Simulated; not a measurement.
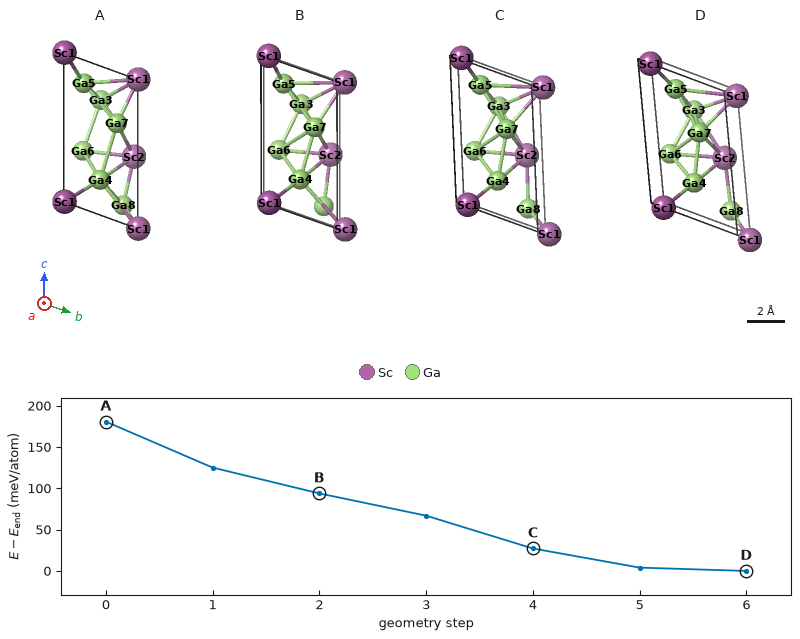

Frames of a relaxation of a crystal of ScGa$_{3}$ (built on the BiF3 (D0_3)_225 type) (coarse preliminary run), marked on the history of the run. A ball-and-stick model of the cell of the calculation, reduced to other axes, seen along the a axis. Lengths and directions refer to the drawn axes.

All numbers below come from DFT PBE, scalar-relativistic, plane waves, PAW. Settings: plane-wave cutoff 420 eV; k-point mesh 6 × 6 × 6; occupations gaussian; smearing width 0.1 eV; no spin polarisation; cell and atoms relaxed; force threshold 0.015 eV/Å; at most 120 steps.

> What happens along the run?

The run was cut off at its time limit before the relaxation converged, so the last structure is only a point on the way. The atom that moves furthest relative to the cell is Sc1 (0.73 Å roughly along +b). By element the largest moves are Sc 0.73 Å, Ga 0.54 Å. Cell: a 4.788 → 4.790 Å (0.0 %), b 4.809 → 5.716 Å (+18.9 %), c 8.063 → 7.828 Å (−2.9 %), α 106.9° → 111.2°, β 91.3° → 91.9°, γ 118.1° → 126.8°. Volume −2.0 %. Among the contacts that change: Sc1–Ga3 3.238 → 4.361 Å, Sc1–Ga4 3.347 → 4.353 Å, Sc2–Ga4 3.464 → 4.359 Å, Ga5–Ga8 3.631 → 2.768 Å. Among the angles between lasting bonds that change: Sc1–Ga7–Sc2 108.2° → 77.2°, Sc1–Ga6–Ga3 168.1° → 137.8°, Sc2–Ga8–Ga3 165.3° → 137.8°. Within 0.06 Å the space group is P1 at the start and C2/c at the end; at a tighter tolerance it can be lower. After 6 geometry steps the energy has fallen by 181 meV per atom. The largest force component goes from 1.2 to 0.11 eV/Å. Pressure: 1.06 GPa at the start and −0.89 GPa at the end. Cost: 16 min on 1 thread of Intel(R) Xeon(R) Platinum 8259CL CPU @ 2.50GHz (Skylake/Cascade Lake), on a shared host, peak memory 0.98 GiB. From step 0 to 2: Sc1 moves most (0.39 Å), volume −1.3 %, energy −86.9 meV per atom. From step 2 to 4: Ga8 moves most (0.24 Å), volume +0.1 %, energy −66.7 meV per atom. From step 4 to 6: Ga5 moves most (0.16 Å), volume −0.9 %, energy −27.2 meV per atom.

| step | E − E(0), meV/atom | largest force component, eV/Å | pressure, GPa | volume, Å³/atom |
| --- | --- | --- | --- | --- |
| 0 | 0.00 | 1.1893 | 1.06 | 19.238 |
| 1 | -55.63 | 0.2790 | 0.82 | 18.849 |
| 2 | -86.91 | 0.2240 | 0.04 | 18.988 |
| 3 | -113.84 | 0.3515 | -0.23 | 19.020 |
| 4 | -153.59 | 0.1857 | -0.74 | 19.009 |
| 5 | -176.76 | 0.0829 | 0.82 | 18.448 |
| 6 | -180.78 | 0.1068 | -0.89 | 18.845 |
